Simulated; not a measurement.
## Run report: Ni$_{3}$Si, density-of-states calculation (part 1 of 2)

Ni$_{3}$Si (Fmm2, 16 atoms in the cell), computed with DFT PBE, scalar-relativistic, plane waves, PAW, no spin polarisation.

The structure was made by swapping elements on the sites of another compound; it need not be a known phase. It belongs to a series of runs on one base structure; here: Ni and Si exchanged on 1 pairs of sites drawn at random in a supercell of the crystal, relaxed.

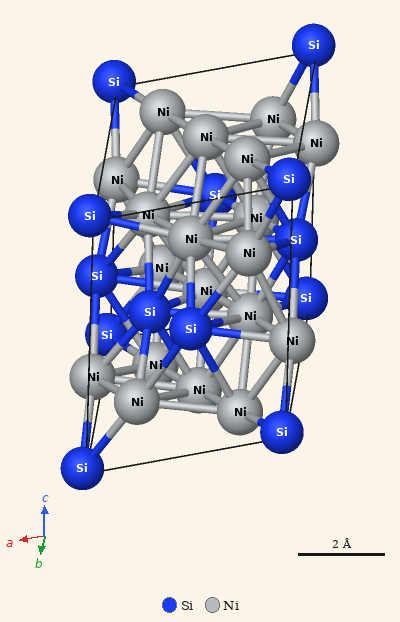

Fig. 1: The structure as given in the input (ball-and-stick view of the cell of the calculation, seen at an oblique angle). An atom can appear more than once, as a periodic image.

**Input file**
```yaml
crystal:
  lattice:
    - [-3.627527, 3.627617, 3.352364]
    - [3.627492, -3.627622, 3.352335]
    - [3.581827, 3.581923, -3.352369]
  atoms:
    - { symbol: Si, position: [0.0268119056, 0.4883753386, 0.5145809758] }
    - { symbol: Si, position: [0.4896255516, 0.0256570267, 0.5146719733] }
    - { symbol: Ni, position: [0.4967667503, 0.4955215021, 0.9916668614] }
    - { symbol: Si, position: [0.0168505291, 0.0156690074, 0.0319351387] }
    - { symbol: Ni, position: [0.5294380057, 0.7735877557, 0.7428004375] }
    - { symbol: Ni, position: [0.9698161348, 0.2139689111, 0.7428032823] }
    - { symbol: Ni, position: [0.00606532, 0.7515110312, 0.2524420762] }
    - { symbol: Ni, position: [0.5015210883, 0.2469840458, 0.2524379315] }
    - { symbol: Ni, position: [0.7748349501, 0.5282694702, 0.7428087714] }
    - { symbol: Ni, position: [0.2151345115, 0.968579051, 0.742804353] }
    - { symbol: Ni, position: [0.248252504, 0.5003430569, 0.2524340773] }
    - { symbol: Ni, position: [0.7526905182, 0.0047904462, 0.2524385682] }
    - { symbol: Si, position: [0.729744955, 0.728527461, 0.4576592658] }
    - { symbol: Ni, position: [0.2565758532, 0.2553755798, 0.5113529273] }
    - { symbol: Ni, position: [0.2603261388, 0.7414852127, 0.0011965415] }
    - { symbol: Ni, position: [0.7427204066, 0.2590986637, 0.0012184463] }
basis:
  ecutwfc: 420
kpoints:
  mp_grid: { grid: [7, 7, 7] }
hamiltonian:
  xc: pbe
scf:
  occupations: { method: gaussian, width: 0.1 }
  n_extra_bands: 8
output:
  forces: true
  stress: true
  eigenvalues: true
  populations: true
  dos:
    method: { smearing: { sigma: 0.1, scheme: gaussian } }
    projected: true
    de: 0.02
  write_density: true
  write_potential: true
  elf: true
  volumetric_format: npy
```

Launched with:
```bash
dft run input.yaml --threads 4 --pin off --max-ram 9216MiB --backend cpu --events-out ev --progress --plain --runs-dir out
```

**The program's output**
```
scf.n_extra_bands = 8 over 116 filled bands (N_el = 232.0): the run solves 124 bands
Engine: dft, aarch64-unknown-linux-gnu
Pseudopotentials: kind: paw
Pseudopotential: Si, paw, valence charge 4, recommended cutoff 420 eV (normal), Si.paw
Pseudopotential: Ni, paw, valence charge 18, recommended cutoff 420 eV (normal), Ni.paw
Functional definition: PBE
  parameter kappa = 0.804
  parameter beta = 0.06672455060314922
  exchange = pbe_x(kappa = kappa, mu = beta*pi^2/3)
  correlation = pbe_c(beta = beta)
Crystal: 16 atoms, lattice volume = 174.234 Å³
Basis set: ecut = 420 eV, 3397 PW (Γ), exchange–correlation on 90×90×90 points (8 copies of the dense FFT grid, shifted against one another)
Bands: 124, of which v1, the nominal top of the filled ones, is band 116 counted from 1 (115 counted from 0)
Symmetry: 1 space group operations
Space group: P1 (ITA 1), of the structure as read, at distance tolerance 5.6e-5 Å
k-points: 172 of 343 (time reversal used)
Non-local potential: Si, projectors of the file, l = 0: 2, l = 1: 2, l = 2: 2
Non-local potential: Ni, projectors of the file, l = 0: 3, l = 1: 2, l = 2: 3, l = 3: 1
PAW form: soft (Blöchl's): semilocal exchange-correlation on the pseudo side does not see the compensation charge
PAW one-centre angular grid: Si, 110 points (default); XC on 64 Gauss nodes
PAW one-centre angular grid: Ni, 590 points (default); XC on 64 Gauss nodes
Initial density: superposition of atomic densities (neutral atoms: chi_scale 0, normalization atom), corrected by the library's trained network
Initial wavefunctions: pseudopotential atomic-orbital guess
Functional: x = pbe(κ = 0.804, μ = 0.2195149727645171), c = pbe(β = 0.06672455060314922)
SCF iter   1: F=—  HF=-72626.079801 eV  |F-HF|=—  |Δ(HF+E_count)|=         —  Δρ=1.57e-2  dr2=4.03e-1  ethr=1.77e-3  ⟨swp⟩=5.0  Hψ=76908  notcnv=0
preconditioner: auto → Kerker (q_TF=auto, 2.862 Å⁻¹)  [metal: Δε(μ)=0.003 eV  Ē_g=4.024 eV  σ=0.100 eV  W_gap=0.02  n_scr=70 (ndim 8)  ℏωp=32.8 eV  f_vac=0.000  D(μ)=8.10/eV (n_scr^D=70)]
SCF iter   2: F=—  HF=-72626.060664 eV  |F-HF|=—  |Δ(HF+E_count)|=   1.91e-2  Δρ=4.93e-3  dr2=5.45e-2  ethr=1.74e-4  ⟨swp⟩=1.3  Hψ=27055  notcnv=0
SCF iter   3: F=—  HF=-72626.056109 eV  |F-HF|=—  |Δ(HF+E_count)|=   4.56e-3  Δρ=1.42e-3  dr2=6.77e-3  ethr=2.35e-5  ⟨swp⟩=2.0  Hψ=22772  notcnv=0
SCF iter   4: F=—  HF=-72626.055538 eV  |F-HF|=—  |Δ(HF+E_count)|=   5.71e-4  Δρ=5.71e-4  dr2=5.04e-4  ethr=2.92e-6  ⟨swp⟩=2.1  Hψ=36523  notcnv=0
SCF iter   5: F=—  HF=-72626.055464 eV  |F-HF|=—  |Δ(HF+E_count)|=   7.40e-5  Δρ=4.29e-4  dr2=2.21e-4  ethr=2.17e-7  ⟨swp⟩=2.0  Hψ=32998  notcnv=0
SCF iter   6: F=—  HF=-72626.055421 eV  |F-HF|=—  |Δ(HF+E_count)|=   4.30e-5  Δρ=1.11e-4  dr2=2.04e-5  ethr=9.55e-8  ⟨swp⟩=2.0  Hψ=31372  notcnv=0
SCF iter   7: F=—  HF=-72626.055567 eV  |F-HF|=—  |Δ(HF+E_count)|=   1.45e-4  Δρ=4.09e-5  dr2=3.31e-6  ethr=8.79e-9  ⟨swp⟩=2.5  Hψ=37886  notcnv=0
SCF iter   8: F=—  HF=-72626.055566 eV  |F-HF|=—  |Δ(HF+E_count)|=   3.05e-7  Δρ=1.60e-5  dr2=3.58e-7  ethr=1.43e-9  ⟨swp⟩=2.0  Hψ=32710  notcnv=0
SCF iter   9: F=-72626.055566 eV  HF=-72626.055566 eV  |F-HF|=1.97e-8  |Δ(HF+E_count)|=   2.49e-8  Δρ=4.41e-6  dr2=2.61e-8  ethr=4.31e-11  ⟨swp⟩=11.1  Hψ=162910  notcnv=0
SCF 1 converged in 9 iterations: F = -72626.055566 eV  dr2 = 2.61e-8
  greatest PAW one-centre occupation: 1.001 electrons in one spin orbital (limit 2), on the Ni atom at site 2 (counted from 0), in its partial waves of l = 1
```

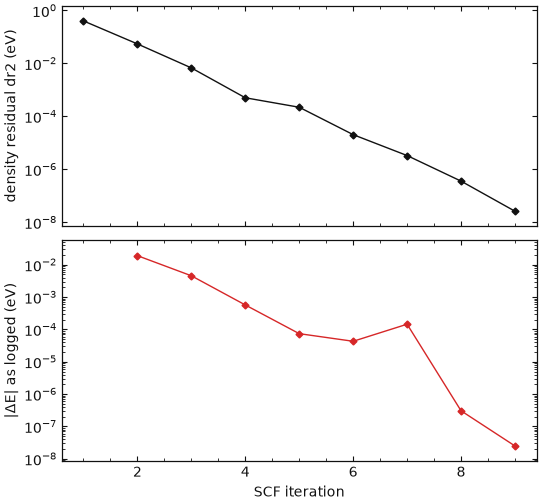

Fig. 2: Convergence of the self-consistent field: density residual dr2 and size of the energy change against the SCF iteration. The residual falls at every step.

```
SCF converged after 9 iterations
Free energy (F): -72626.055566 eV
Harris-Foulkes:  -72626.055566 eV  (|F-HF|=1.97e-8)
Internal energy: -72626.011410 eV  (E = F + TS)
E sigma→0 (E₀):  -72626.033488 eV
Entropy (-TS):   -0.044156 eV (-2.760 meV/atom)
Fermi energy:    17.373278 eV
--- Per-component energies (eV) ---
  E_band       = -3419.295345
  E_kinetic    = 3585.788516
  E_local      = -46966.520882  (includes V_loc(G=0)·N_el)
  E_nonlocal   = 7737.773226
  E_hartree    = 20042.700259
  E_xc         = -1250.921584
  E_vxc        = -1516.555588  (∫ρ·V_xc dr)
  E_paw        = -21624.378872  (= ΣΔE_a)
  E_vpaw       = -6345.195091  (= ΣTr[D̂ρ^β])
  E_aug_tail   = 0.006214  (compensation charges beyond the density's cutoff)
  E_ewald      = -34150.458288
  E_smearing   = -0.044156  (= −TS)
  E_closure    = 0.000000  (closes the sum)
  Σ components = -72626.055566   (vs F -72626.055566, Δ=0.00e0)
--- Forces (eV/Å), atoms counted from 1 ---
  atom   1  Si    -0.00926533     0.01269073     0.00000319
  atom   2  Si     0.01212660    -0.00971053    -0.00016527
  atom   3  Ni    -0.00066252    -0.00093866    -0.00035189
  atom   4  Si     0.00643554     0.00647588     0.00032085
  atom   5  Ni     0.00686894     0.00518883    -0.01277300
  atom   6  Ni     0.00698843     0.00536374     0.01288107
  atom   7  Ni    -0.00299211    -0.00368080     0.00743965
  atom   8  Ni    -0.00311726    -0.00353156    -0.00712512
  atom   9  Ni     0.00501059     0.00674244    -0.01320363
  atom  10  Ni     0.00511094     0.00717757     0.01331512
  atom  11  Ni    -0.00337088    -0.00331093    -0.00815014
  atom  12  Ni    -0.00337284    -0.00316418     0.00844046
  atom  13  Si    -0.00763340    -0.00726822    -0.00025665
  atom  14  Ni    -0.00405499    -0.00409649     0.00007194
  atom  15  Ni     0.00424318    -0.01282557    -0.00031708
  atom  16  Ni    -0.01230064     0.00490178    -0.00012902
  max |Σ_I F_I| component: 1.42e-5 eV/Å
--- Stress (GPa, compression-positive) ---
       -0.159433      -0.027821       0.001165
       -0.027821      -0.162986       0.000243
        0.001165       0.000243       0.557026
  P = ⅓ Tr σ = 0.0782 GPa (0.782 kbar)
--- Band table (eV; the first three rows and the last of 172) ---
  k-point 0: bands = ["-85.9413", "-85.9342", "-85.9330", "-85.9328", "-85.9314", "-85.9304", "-85.9301", "-85.9239", "-85.7982", "-85.5630", "-85.5627", "-85.4059", "-46.4299", "-46.4064", "-46.4023", "-46.3984", "-46.3945", "-46.3923", "-46.3922", "-46.3896", "-46.3848", "-46.3778", "-46.3738", "-46.3687", "-46.3666", "-46.3616", "-46.3596", "-46.3234", "-46.3179", "-46.3043", "-46.2844", "-46.2699", "-46.2628", "-46.2565", "-46.2563", "-46.2519", "-46.2168", "-46.2027", "-46.0804", "-46.0267", "-46.0257", "-45.9859", "-45.9758", "-45.8885", "-45.8849", "-45.8513", "-45.8062", "-45.7668", "5.1471", "8.6504", "8.7155", "8.8782", "10.6127", "10.6828", "11.1120", "11.7536", "11.8831", "12.0177", "12.1842", "12.5758", "12.9192", "13.1810", "13.3155", "13.4853", "13.5650", "13.6393", "13.8203", "13.8475", "13.9547", "13.9698", "14.3645", "14.4369", "14.4925", "14.5267", "14.6008", "14.6020", "14.6055", "14.6288", "14.7047", "14.8088", "14.8581", "15.1008", "15.1642", "15.1650", "15.3903", "15.4126", "15.4801", "15.4904", "15.5113", "15.5878", "15.6100", "15.6510", "15.6764", "15.7420", "15.7764", "15.8438", "15.8696", "15.9607", "16.0695", "16.1603", "16.1909", "16.1961", "16.2711", "16.2853", "16.3615", "16.4640", "16.6425", "16.6433", "16.7479", "16.8774", "16.9378", "16.9918", "17.0401", "17.1436", "17.1448", "17.2937", "17.3876", "17.5295", "17.6883", "17.7985", "17.8448", "17.9537", "17.9717", "18.1265"]
  k-point 1: bands = ["-85.9409", "-85.9349", "-85.9338", "-85.9326", "-85.9319", "-85.9294", "-85.9293", "-85.9243", "-85.7982", "-85.5630", "-85.5627", "-85.4059", "-46.4278", "-46.4049", "-46.4029", "-46.4017", "-46.3947", "-46.3935", "-46.3921", "-46.3912", "-46.3828", "-46.3773", "-46.3730", "-46.3717", "-46.3673", "-46.3579", "-46.3578", "-46.3253", "-46.3177", "-46.3036", "-46.2880", "-46.2759", "-46.2655", "-46.2512", "-46.2511", "-46.2482", "-46.2194", "-46.2024", "-46.0804", "-46.0267", "-46.0260", "-45.9857", "-45.9758", "-45.8885", "-45.8851", "-45.8514", "-45.8062", "-45.7668", "5.2455", "8.3169", "8.6422", "8.9466", "10.6942", "10.7202", "11.0466", "11.5471", "11.8933", "11.9373", "12.5311", "12.7504", "12.9859", "13.0569", "13.3126", "13.5281", "13.6707", "13.6709", "13.7861", "13.8861", "13.9909", "14.0278", "14.3412", "14.3569", "14.4804", "14.5069", "14.5345", "14.5442", "14.6129", "14.6256", "14.7364", "14.7706", "14.9636", "14.9891", "15.1687", "15.2383", "15.2393", "15.4829", "15.4869", "15.5331", "15.5680", "15.5893", "15.6167", "15.6961", "15.6979", "15.7200", "15.8222", "15.8576", "15.8590", "15.9808", "16.0373", "16.1040", "16.1789", "16.2032", "16.2087", "16.3240", "16.3459", "16.3950", "16.4490", "16.6988", "16.7092", "16.8380", "16.8909", "16.9506", "17.0715", "17.0972", "17.2117", "17.3300", "17.3763", "17.5817", "17.7918", "17.9467", "17.9472", "17.9911", "18.0653", "18.5552"]
```

Time and hardware: the PBE single point behind this (16 atoms in its input) took 3.9 min (wall time) on 4 threads of Arm Neoverse V1, with a peak memory of 2.9 GiB. The host was shared with other jobs. The program was a development build.
